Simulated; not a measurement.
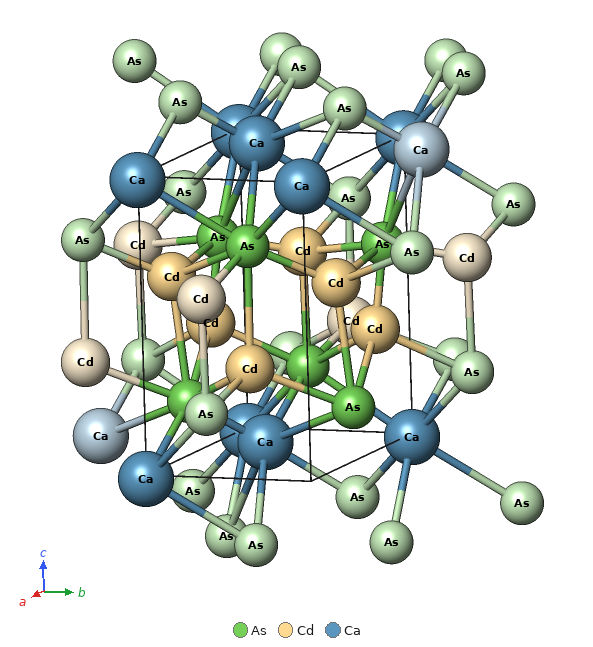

The image is a ball-and-stick drawing of a crystal, viewed slightly off an axis. The edges of the simulation cell are marked. Outside the box, the atoms bonded to those within are drawn, in fainter colours.

```xyz
10
Lattice="6.6211 4.0139 0.3442 -2.0394 3.7234 0.0529 0.2383 0.2375 7.4093" Properties=species:S:1:pos:R:3 pbc="T T T"
As    0.1613    2.4796    1.8638
As    4.4434    3.0822    1.7158
As    2.1987    1.6761    5.2152
As    4.7792    5.8150    5.9408
Cd    0.3953    2.6740    4.7415
Cd    2.6980    6.6246    4.8475
Cd    2.3071    1.4403    3.0951
Cd    4.6919    5.6918    2.9046
Ca    0.4770    0.5004    7.3874
Ca    2.5257    3.6321    0.4971
```

Level of theory and settings: DFT, PAW plane waves, revPBE, a cutoff energy of 420 eV, k-point mesh 3×4×3, Fermi-Dirac smearing of 0.021 eV, no spin polarisation. The pressure of the cell is 14 GPa.

Q: What does a Bader analysis give?

A: Ca +1.34 to +1.40 e; Cd +0.32 to +0.40 e; As -1.20 to -0.77 e.

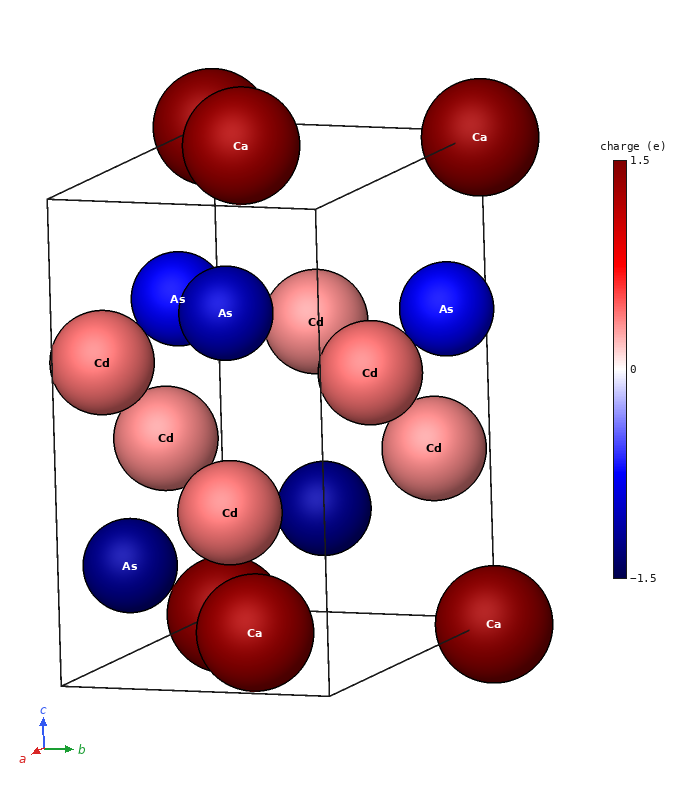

The atoms coloured by those charges.

This is a known structure type with the cell strained and the atoms shaken on purpose, not relaxed. A calculation with the program used it as input.

At this level of theory the cell isn't at rest (compressed, at 14 GPa and force components up to 9.6 eV/Å), so its distances can differ from those at equilibrium, the more so the softer the solid.

Timing: the run behind this (10 atoms in its input) took 1.8 min on 2 threads (processor not recorded). The program was a development build.
